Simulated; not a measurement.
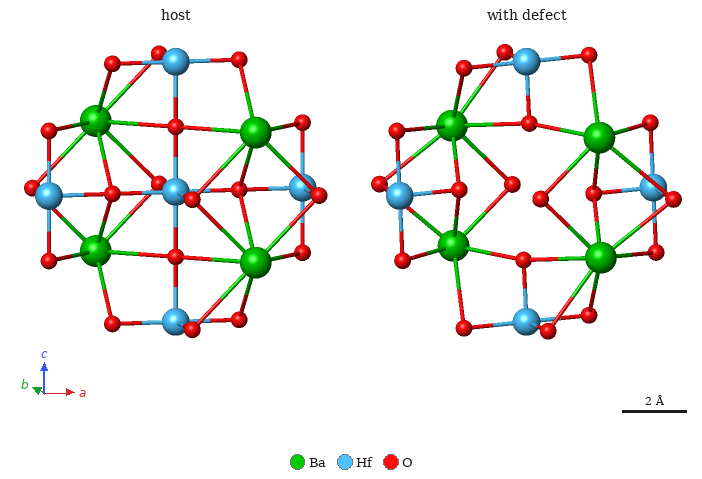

Left: perfect BaHfO3. Right: the same region with one point defect, after relaxing the atoms in a supercell of 40 sites. The picture is a ball-and-stick view of the atoms within 5.4 Å of one point, in a slice 4.2 Å thick across the line of sight, seen slightly off an axis.

The calculation used DFT, PBEsol, PAW, plane waves. (plane-wave cutoff 420 eV; k-point mesh 1 × 1 × 1; mesh shifted by (0.25, 0.25, 0.25); no spin polarisation) Fermi-Dirac smearing of 0.01 eV. A uniform background neutralises the charged cell. The axes drawn are those of the host's conventional cell.

Q: Which defect is it?

A: A hafnium atom is taken out (a vacancy).

The charge state of the cell is −4.

Q: How does the lattice respond?

A: Around the empty Hf site the host had 6 O at 2.08 Å; after relaxation the nearest atoms are 6 O at 2.17 to 2.19 Å. Of the host's atoms, a barium atom moves furthest from its site, by 0.31 Å.

Limits of the set-up: the periodic images lie only 8.3 Å apart, so the values are limited by the cell's size; the cell is charged, on a uniform background, and energies carry no finite-size correction.

Time and hardware: the PBEsol relaxation behind this (39 atoms in its input) needed 4.2 s (wall time) on one NVIDIA GB200 GPU, with 8 threads of Arm Neoverse V2. Command: `dft run in.yaml --threads 8 --pin off --max-ram 118750MiB --runs-dir r --events-out ev --progress --plain --backend cuda --devices 0, --max-vram 170GiB`. The machine was shared with other jobs. The program was a development build.
